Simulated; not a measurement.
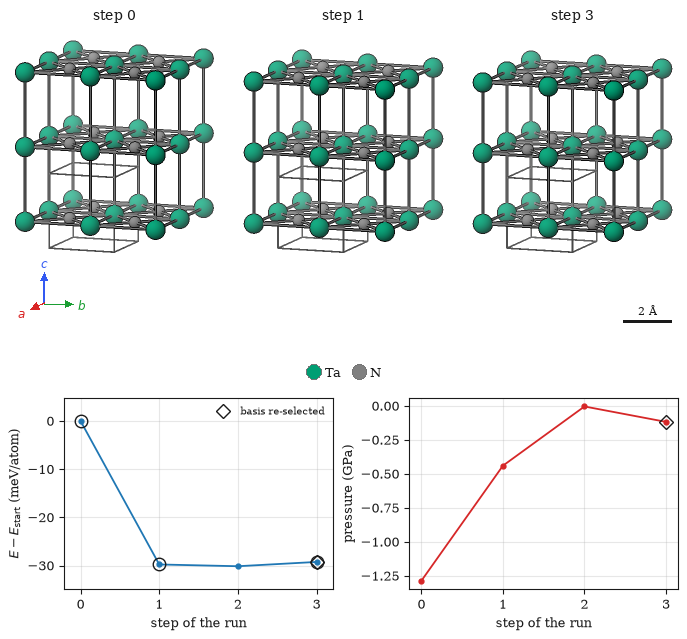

Frames of a relaxation of crystalline TaN (a generated structure, set up in P4/mmm) (coarse preliminary run), marked on the history of the run. The picture is a ball-and-stick view of the cell of the calculation, repeated 2 × 2 × 3 with one cell outlined, seen slightly off an axis.

Theory: DFT PBE, scalar-relativistic, plane waves, PAW.

Input file:
```yaml
crystal:
  lattice:
    - [2.9540668047, 0.0, 0.0]
    - [0.0, 2.9540668047, 0.0]
    - [0.0, 0.0, 3.2181319158]
  atoms:
    - { symbol: Ta, position: [0.0, 0.0, 0.5] }
    - { symbol: "N", position: [0.5, 0.5, 0.5] }
basis:
  ecutwfc: 420
kpoints:
  mp_grid: { grid: [6, 6, 6] }
hamiltonian:
  xc: pbe
scf:
  occupations: { method: gaussian, width: 0.1 }
  lower_state_search: "off"
output:
  forces: true
  stress: true
  eigenvalues: true
relax:
  adjacent_minimum: "off"
  f_tol: 0.04
  max_steps: 70
  cell: { stress_tol: 0.4 }
```

Launched with:
```bash
dft run input.yaml --threads 1 --pin off --max-ram 2560MiB --backend cpu --events-out ev --progress --plain --runs-dir out
```

**What happens along the run?**

No atom moves by more than 0.005 Å relative to the cell. Cell: a = b 2.954 → 2.965 Å (+0.4 %), c 3.218 → 3.045 Å (−5.4 %). Volume −4.7 %. Near-neighbour distances that change, for instance: Ta1–Ta1 3.218 → 3.045 Å, Ta1–Ta1 (another image) 2.954 → 2.965 Å, Ta1–N2 2.089 → 2.097 Å. The space group stays P4/mmm (No. 123). The energy falls by 29.2 meV per atom in 2 accepted moves (3 points after the start). All forces vanish by symmetry, so only the cell relaxes. Pressure: −1.29 GPa at the start and −0.12 GPa at the end. The SCF was repeated once at an unchanged geometry on a basis and grid sized afresh for the cell, which shifted the energy by 0.9 meV per atom at most. Cost: 4.9 s on 1 thread of Arm Neoverse V1 (shared host), peak memory 0.28 GiB. Energy changes below include the shifts from bases selected anew. From step 0 to 1: volume −4.2 %, energy −29.8 meV per atom. From step 1 to 3: volume −0.5 %, energy +0.5 meV per atom.
